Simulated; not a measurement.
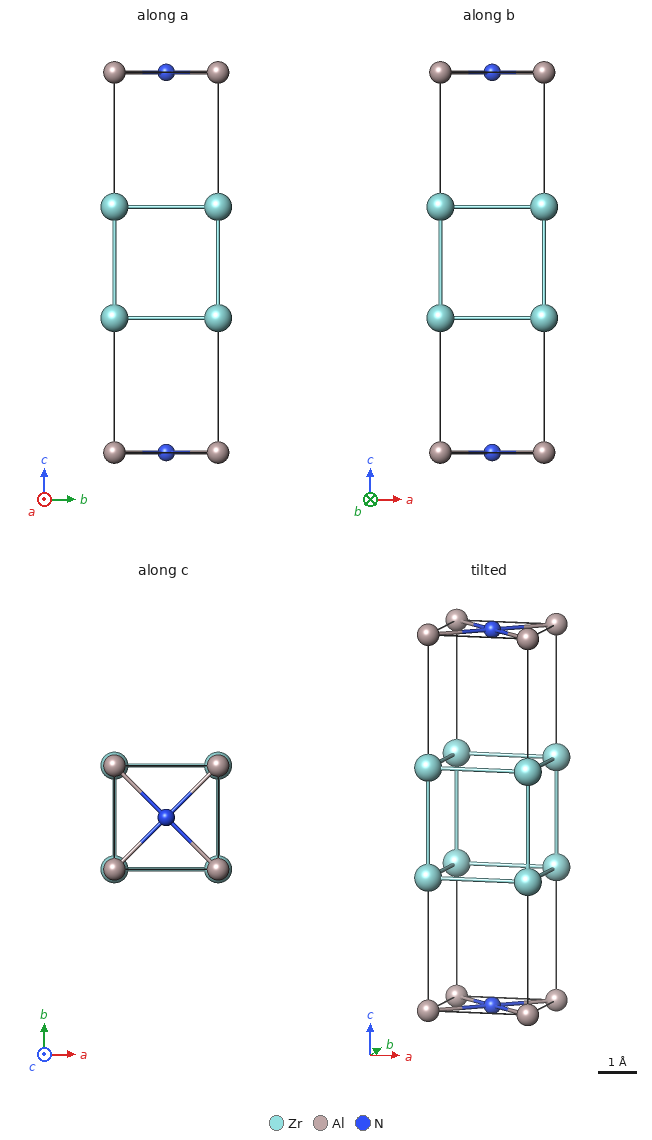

A ball-and-stick rendering, viewed along the a axis, along the b axis, along the c axis and slightly off an axis. The edges of the conventional unit cell are marked.

Lattice parameters: a = 2.7693 Å, b = 2.7693 Å, c = 10.1567 Å, α = 90.000°, β = 90.000°, γ = 90.000°.

Question: Set out the cell and atoms as a CIF in P1 with every atom of the cell, with free fractional coordinates to two decimals.

Answer:
```cif
data_structure
_symmetry_space_group_name_H-M 'P 1'
_symmetry_Int_Tables_number 1
_cell_length_a 2.7693
_cell_length_b 2.7693
_cell_length_c 10.1567
_cell_angle_alpha 90.000
_cell_angle_beta 90.000
_cell_angle_gamma 90.000
_cell_volume 77.89
loop_
_atom_site_label
_atom_site_type_symbol
_atom_site_fract_x
_atom_site_fract_y
_atom_site_fract_z
_atom_site_occupancy
Zr1 Zr 0.00 0.00 0.35 1
Zr2 Zr 0.00 0.00 0.65 1
Al1 Al 0.00 0.00 0.00 1
N1 N 0.50 0.50 0.00 1
```

The cell started as a random cell made by a generator, so it need not be a real form of the compound. It is drawn as it came out of a relaxation with the program, DFT PBE, scalar-relativistic, plane waves, PAW.

Cost: a run of the PBE cell relaxation behind this (4 atoms in its input) took 47 s on one thread of AMD EPYC 9R45 (Zen 5), with a peak memory of 0.58 GiB. Command: `dft run input.yaml --threads 1 --pin off --max-ram 2560MiB --backend cpu --events-out ev --progress --plain --runs-dir out`. The host was shared with other jobs. The program was a development build.
